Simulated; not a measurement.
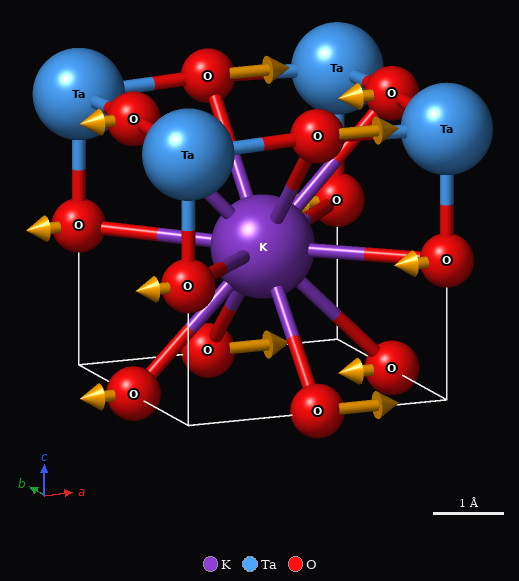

One vibrational mode of solid KTaO3 (a generated structure) at the zone centre. The orange arrows are the displacements of the atoms (eigenvector over the root of the mass), of arbitrary overall length and sign. The picture is a ball-and-stick view of the cell of the calculation, seen slightly off an axis.

Theory: DFT PBE, scalar-relativistic, plane waves, PAW.

The input:
```yaml
crystal:
  lattice:
    - [4.0197969163, 0.0, 0.0]
    - [0.0, 4.0197969163, 0.0]
    - [0.0, 0.0, 4.046711182]
  atoms:
    - { symbol: K, position: [0.5, 0.5, 0.4943460885] }
    - { symbol: Ta, position: [0.0, 0.0, 0.9860501675] }
    - { symbol: O, position: [0.5, 0.0, 0.0058894787] }
    - { symbol: O, position: [0.0, 0.5, 0.0058894787] }
    - { symbol: O, position: [0.0, 0.0, 0.5078247967] }
basis:
  ecutwfc: 420
kpoints:
  mp_grid: { grid: [8, 8, 8] }
hamiltonian:
  xc: pbe
scf:
  occupations: { method: fixed }
output:
  eigenvalues: true
phonons:
  method: dfpt
  dielectric: true
  rigid_motions: translations
  eigenvectors: true
  qmesh: [2, 2, 2]
  temperatures: { t_max: 1000, t_step: 100 }
  qpath:
    path:
      - [[0.0, 0.0, 0.0], [0.0, 0.5, 0.0], [0.5, 0.5, 0.0], [0.0, 0.0, 0.0], [0.0, 0.0, 0.5], [0.0, 0.5, 0.5], [0.5, 0.5, 0.5], [0.0, 0.0, 0.5]]
      - [[0.0, 0.5, 0.0], [0.0, 0.5, 0.5]]
      - [[0.5, 0.5, 0.0], [0.5, 0.5, 0.5]]
    npoints: 8
```

Run as
```bash
dft run input.yaml --threads 1 --pin off --max-ram 2560MiB --backend cpu --events-out ev --progress --plain --runs-dir out
```

Frequencies are those without the non-analytic (LO–TO) term.

> What mode is this, and where does it lie in the spectrum?

This is the E mode (doubly degenerate; one member of the set is drawn) at 15.1 THz, optical level 7 of 8, counted from below (1 lower level is imaginary, so the structure is unstable), infrared- and Raman-active by symmetry. The K and Ta atoms hardly move; it stretches the O–Ta bonds (2.01 Å). Its infrared intensity is 40 (D/Å)²/amu for the set.

Cost: the PBE phonon run behind this took 12 min on one thread of Intel Xeon 6975P-C (Granite Rapids), with a peak memory of 1.8 GiB. The host was shared, and the program was a development build.
